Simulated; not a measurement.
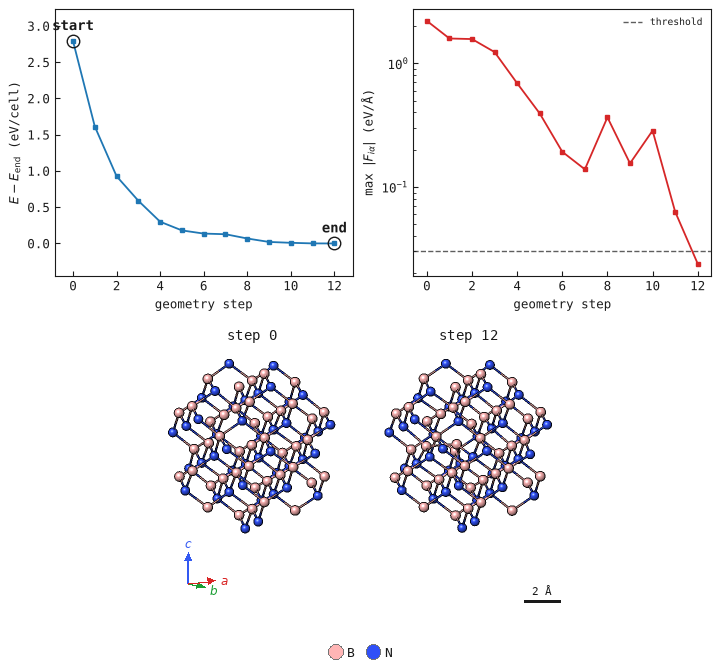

First and last geometry of a relaxation of a defect cell of composition B₃₂N₃₁ (cell charge −1), with the history of the run. The picture is a ball-and-stick view of the atoms within 5.0 Å of the atom that moves most (axes of the cell of the calculation (origin shifted)), seen from a free direction.

The calculation used DFT, PBEsol, PAW, plane waves. (plane-wave cutoff 420 eV; k-point mesh 1 × 1 × 1; mesh shifted by (0.25, 0.25, 0.25); no spin polarisation; atoms relaxed in a fixed cell; force threshold 0.03 eV/Å; at most 80 steps)

Read the history and describe the run.

Answer. It converged. The largest move is that of a B atom, 0.65 Å along [−1 −1 0]. Largest moves by element: B 0.65 Å, N 0.15 Å. The cell stays as it was. Among the contacts that change: B–B 2.500 → 1.773 Å, B–N 1.542 → 2.249 Å, B–N 1.543 → 1.645 Å, B–N 1.586 → 1.490 Å. New near contacts form, among them: B–B (2.50 → 1.77 Å). Near contacts open, among them: B–N (1.54 → 2.25 Å). Among the angles between lasting bonds that change: B–N–B 109.1° → 125.0°, B–N–B 108.6° → 93.7°, B–N–B 110.4° → 125.0°. The energy falls by 2.791 eV per cell of the calculation in 12 geometry steps. The largest force component goes from 2.2 to 0.024 eV/Å.

Limits of the set-up: the periodic images lie only 7.2 Å apart, so the values are limited by the cell's size; the cell is charged, on a uniform background, and energies carry no finite-size correction.

Cost: the PBEsol relaxation behind this (63 atoms in its input) took 36 s on 7 threads of Arm Neoverse V2. Launch command: `dft run in.yaml --threads 7 --pin off --max-ram 13300MiB --runs-dir r --events-out ev --progress --plain`. The host was shared with other jobs. The program was a development build.
